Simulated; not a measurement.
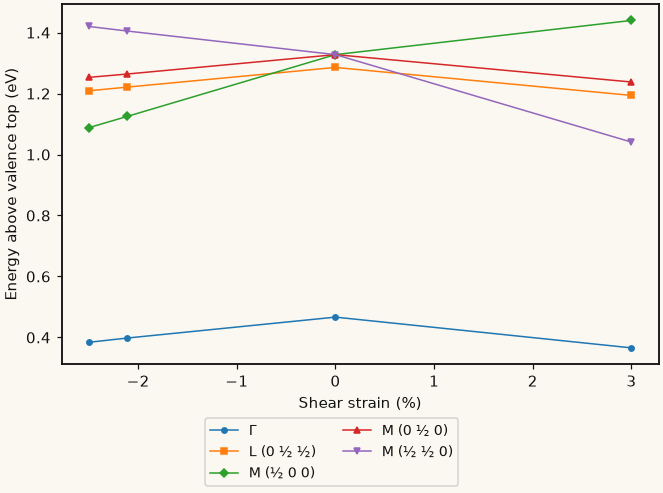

Lowest conduction level at each named k point, counted from the valence-band top at Γ.

System: wurtzite GaAs, space group P6_3mc, 4 atoms in the cell, relaxed with r2SCAN; unstrained, a = 3.994 Å, c = 6.585 Å (hexagonal axes). The cell is sheared in the xy plane (engineering strain), and the atoms are relaxed again with r2SCAN. Points keep the names of the unstrained cell; those that the strain makes unlike carry their reduced coordinates. Method: PBE, built-in PAW set, no spin polarisation, no spin-orbit coupling, 12×12×4 k mesh, 420 eV cutoff.

How does the strain split the M points of the conduction band?

Answer. Unstrained, the M points are equivalent. At +3 % the lowest conduction level is 1.04 eV at M (½ ½ 0), 1.24 eV at M (0 ½ 0) and 1.44 eV at M (½ 0 0) above the valence top, a splitting of 0.40 eV, or 133 meV for each 1 % of strain on average.

Which of these conduction levels is lowest, and does that change?

Answer. The lowest is the one at Γ, over the whole range, so among these points the gap stays direct.

The values:
```csv
strain,Γ (eV),L (0 ½ ½) (eV),M (½ 0 0) (eV),M (0 ½ 0) (eV),M (½ ½ 0) (eV)
−2.5 %,0.38,1.21,1.09,1.25,1.42
−2.11 %,0.40,1.22,1.12,1.26,1.41
0 %,0.47,1.29,1.33,1.33,1.33
+3 %,0.37,1.19,1.44,1.24,1.04
```

The strain splits the twofold valence top at Γ, and levels count from its highest part. Spin-orbit coupling is left out, which matters for As. LDA, GGA and most meta-GGA functionals understate gaps. The usual form of GaAs is zincblende.

Run times: 4 timed runs behind this (PBE single point; inputs of 4 atoms) took 4.8 to 22 s of wall time each, on 4 threads of Arm Neoverse V1 or Arm Neoverse V2 (where recorded). Launch command of the longest: `dft run input.yaml --threads 4 --pin off --max-ram 3686MiB --backend cpu --events-out ev --progress --plain --runs-dir out`. Some hosts were shared, so the times are rough. The program was a development build.
